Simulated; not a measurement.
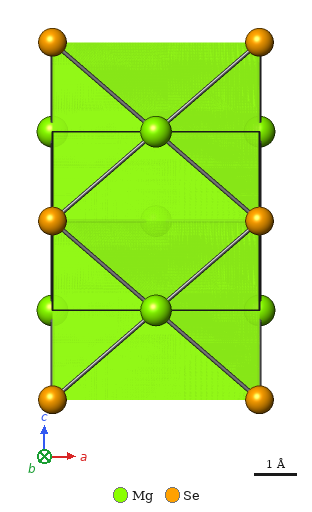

Solid Mg$_{3}$Se (a generated structure, set up in P4/mmm) (coarse preliminary run), before the relaxation. A polyhedral model of the cell of the calculation, seen along the b axis.

Computed with DFT PBE, scalar-relativistic, plane waves, PAW.

The input:
```yaml
crystal:
  lattice:
    - [4.96460186, 0.0, 0.0]
    - [0.0, 4.96460186, 0.0]
    - [0.0, 0.0, 4.28716644]
  atoms:
    - { symbol: Mg, position: [0.0, 0.5, 0.0] }
    - { symbol: Mg, position: [0.5, 0.0, 0.0] }
    - { symbol: Mg, position: [0.5, 0.5, 0.5] }
    - { symbol: Se, position: [0.0, 0.0, 0.5] }
basis:
  ecutwfc: 420
kpoints:
  mp_grid: { grid: [4, 4, 4] }
hamiltonian:
  xc: pbe
scf:
  occupations: { method: gaussian, width: 0.1 }
  lower_state_search: "off"
output:
  forces: true
  stress: true
  eigenvalues: true
relax:
  adjacent_minimum: "off"
  f_tol: 0.04
  max_steps: 70
  cell: { stress_tol: 0.4 }
```

Launched with:
```bash
dft run input.yaml --threads 1 --pin off --max-ram 2048MiB --backend cpu --events-out ev --progress --plain --runs-dir out
```

What does the optimiser find from here?

Answer. Over 4 accepted moves (5 points after the start) the energy falls by 0.389 eV per cell of the calculation. All forces vanish by symmetry, so only the cell relaxes. Pressure: −5.03 GPa at the start and −0.10 GPa at the end. At 1 point the geometry stayed and the basis and grid were re-selected for the new cell (energy shift of 0.5 meV per cell of the calculation at most each time). The atoms keep their places relative to the cell (all moves are under 0.005 Å). Cell: a = b 4.965 → 4.490 Å (−9.6 %), c 4.287 → 4.406 Å (+2.8 %). Volume −15.9 %. Some distances before and after: Mg3–Se4 3.511 → 3.175 Å, Mg1–Se4 3.280 → 3.145 Å. The space group, which depends on the tolerance, stays P4/mmm (No. 123).

History of the run:

```
step  E − E(0), meV/atom  pressure, GPa  volume, Å³/atom                      note
   0                0.00          -5.03           26.417                          
   1              -76.77          -2.04           23.361                          
   2              -91.60           1.47           21.351                          
   3              -95.40           0.28           21.972                          
   4              -97.25          -0.10           22.208                          
   5              -97.13          -0.10           22.208  same geometry, new basis
```

The structure at the end:

```xyz
4
Lattice="4.4901 0.0000 0.0000 0.0000 4.4901 0.0000 0.0000 0.0000 4.4062" Properties=species:S:1:pos:R:3 pbc="T T T"
Mg    4.4901    2.2450    4.4062
Mg    2.2450    4.4901    4.4062
Mg    2.2450    2.2450    2.2031
Se    4.4901    4.4901    2.2031
```

The end point in the same view:

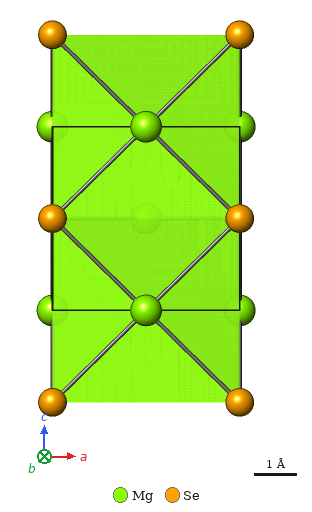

Run time: the PBE cell relaxation behind this (4 atoms in its input) took 20 s on one thread of Intel Xeon Platinum 8259CL (Skylake/Cascade Lake), with a peak memory of 0.44 GiB. The host was shared with other jobs. The program was a development build.
